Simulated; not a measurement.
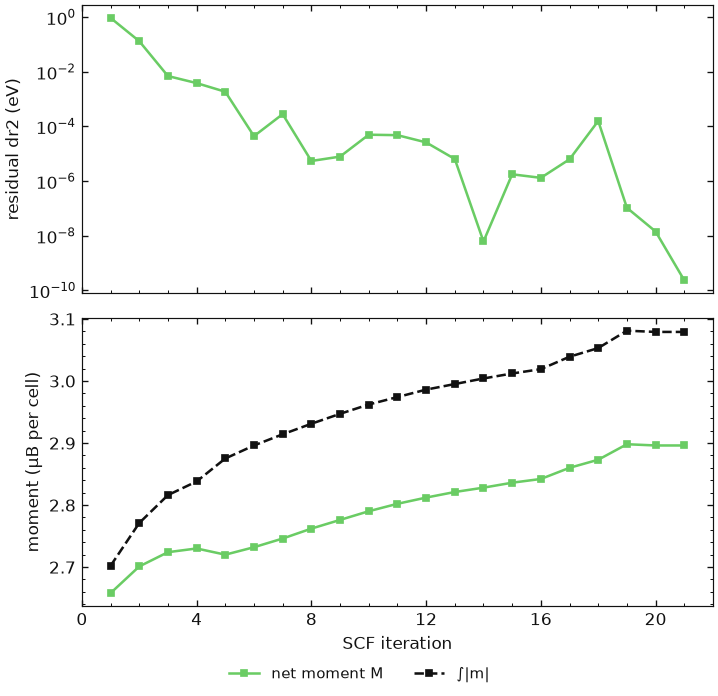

The plot shows the SCF iterations of a calculation: density residual dr2, magnetic moments. dr2 is the charge part; the magnetisation has a residual of its own.

Co (I4/mmm, 2 atoms in the cell; volume × 0.92); DFT, PBEsol, plane waves (420 eV) with PAW, scalar-relativistic; 15×15×10 k-mesh, Fermi–Dirac smearing of 0.05 eV, collinear spins.

> Was self-consistency reached?

Converged, in 21 iterations. The residual falls unevenly and jumps up by a factor of two or more 5 times on the way down, most sharply at step 15 (by a factor of about 300). The program keeps the magnetisation out of the quasi-Newton mixer until iteration 15 and then restarts the mixer with it. The program put off closing at iteration 20, as the moment had not settled.

> What is the residual at the start and at the end?

It starts near 0.9 and ends near 2 × 10⁻¹⁰ eV.

> How do the moments develop?

The net moment goes from 2.7 to 2.9 μB per cell. ∫|m| ends at 3.1 μB.

Run time: the PBEsol equation of state behind this (2 atoms in its input) took 9.7 s of wall time on 2 threads of Arm Neoverse V2. Command: `dft run input.yaml --threads 2 --pin off --max-ram 5120MiB --backend cpu --events-out ev --progress --plain --runs-dir out`. The host was shared with other jobs. The program was a development build.
